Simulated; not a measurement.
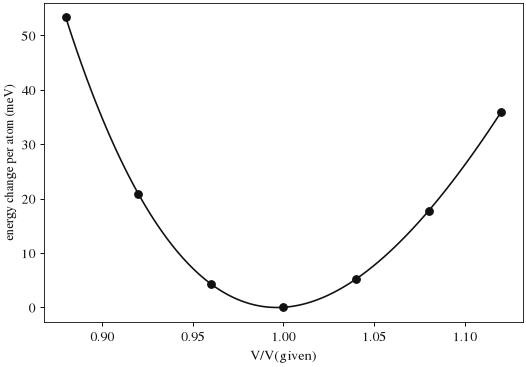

The picture above shows the energy change per atom against V/V(given).

Calculation: plane-wave DFT, scalar-relativistic PAW made under PBE with cores redone for the functional, no dispersion; the given relaxed cell is scaled uniformly, energy at zero smearing counts from the unscaled cell, pressure at the given Fermi-Dirac smearing is positive in compression. Level: PBE, no spin polarisation.

Q: For which of these solids was it computed?
A. In, Im-3m (No. 229), 27.8 Å³/atom
B. Te, Im-3m (No. 229), 28.5 Å³/atom
C. Be, Fd-3m (No. 227), 14.7 Å³/atom

A: A, In: energy change per atom from 0.00 meV to 53.33 meV, V0 27.7 Å³/atom, B0 34.7 GPa. The others give: Be, energy change per atom from 0.00 meV to 33.78 meV, V0 14.66 Å³/atom, B0 44.2 GPa; Te, energy change per atom from 0.00 meV to 89.22 meV, V0 28.47 Å³/atom, B0 56 GPa.

Cost: 21 timed runs behind this (PBE equation of state) needed 1.9 to 4.2 s of wall time each (median 2.6 s), on one thread of Intel Xeon Platinum 8259CL (Skylake/Cascade Lake). The hosts were shared, and the program was a development build.
